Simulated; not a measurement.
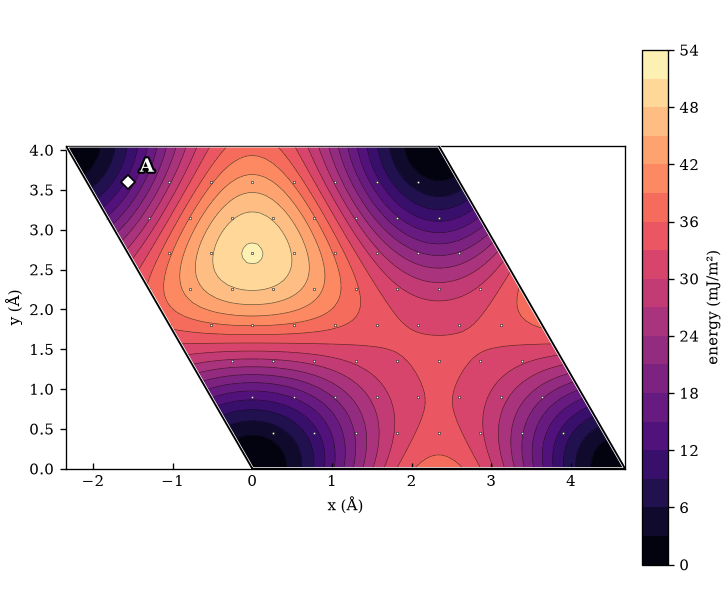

A bilayer of two CdTe sheets of the honeycomb type, the upper one turned by 180 degrees about the normal (4 atoms in the cell). 
- The upper layer of a bilayer is slid over the lower one; relaxed at each slide: nothing; the origin of the map has Te4 above Cd1; the distance between the facing planes is held at 4.25 Å.
- Places are given modulo a cell vector. The map is drawn in real space over the plane of the slide.
- The grid has 9 × 9 points; 19 points were computed and 62 follow by symmetry.
- Energies are in mJ/m², from the lowest grid point.
- At a held distance the lowest stacking need not be the one that binds best once the distance relaxes.
- Level of theory: DFT PBE+D3(BJ), scalar-relativistic, plane waves, PAW. Settings: cutoff 420 eV, k-mesh 6×6×1, gaussian smearing 0.05 eV, no spin polarisation.

The picture shows filled contours, dots at the grid points, the outline of one cell of the plane, the point A. Between grid points the surface is interpolated.

### Is A at rest? If not, where is it pushed?

A, at (1/9, 8/9) of the cell vectors, is not a stationary point. The computed force is 0.031 eV/Å in the plane, pointing up and left in the picture (components −0.027 and 0.016 eV/Å, for the cell of 18.96 Å², or 27 mJ/m² for each Å).

PAW datasets: the set soft_1.

Time and hardware: the run behind this (4 atoms in its input) took 8.6 min on one thread of Arm Neoverse V2. The command was `dft run input.yaml --threads 1 --pin off --max-ram 3072MiB --backend cpu --events-out ev --progress --plain --runs-dir out`. The host was shared, and the program was a development build.
